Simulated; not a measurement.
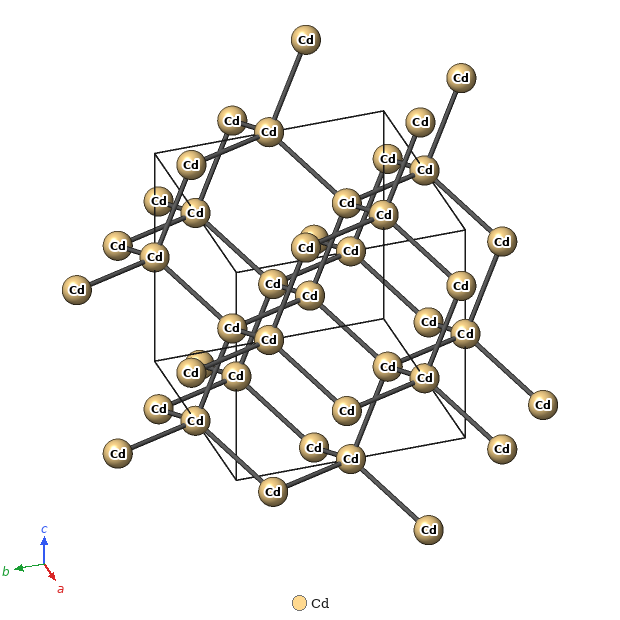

The compound is Cd (space group Fd-3m, No. 227), taken as coordinates from a relaxation with DFT, LDA (PW92), plane waves (420 eV) with PAW, scalar-relativistic; the starting structure was generated, so it need not be a known form of this composition.

Bonds are taken as Cd–Cd below 3.1 Å. Atoms with one bond or none are removed and atoms with two bonds are replaced by edges, until no such atom is left.

### What kind of net remains, and which atoms are its nodes?

A uninodal 4-connected, three-periodic net: Cd is a 4-connected node.

### Which named net is it?

It is the dia net, known from diamond, zinc blende and cristobalite.

### Is the net interpenetrated?

It is a single net, without interpenetration.

### How many nodes does the smallest cycle have?

Six.

The simplified net, drawn on the atoms' positions. Nodes are coloured by element. Edges to nodes outside the piece are drawn as stubs.

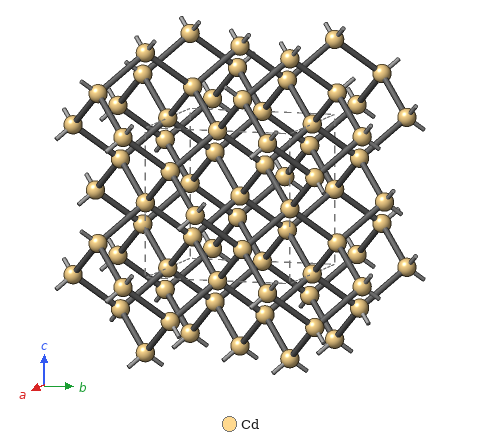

The run behind this (2 atoms in its input) took 2.8 s of wall time on 2 threads (processor not recorded). The program was a development build.
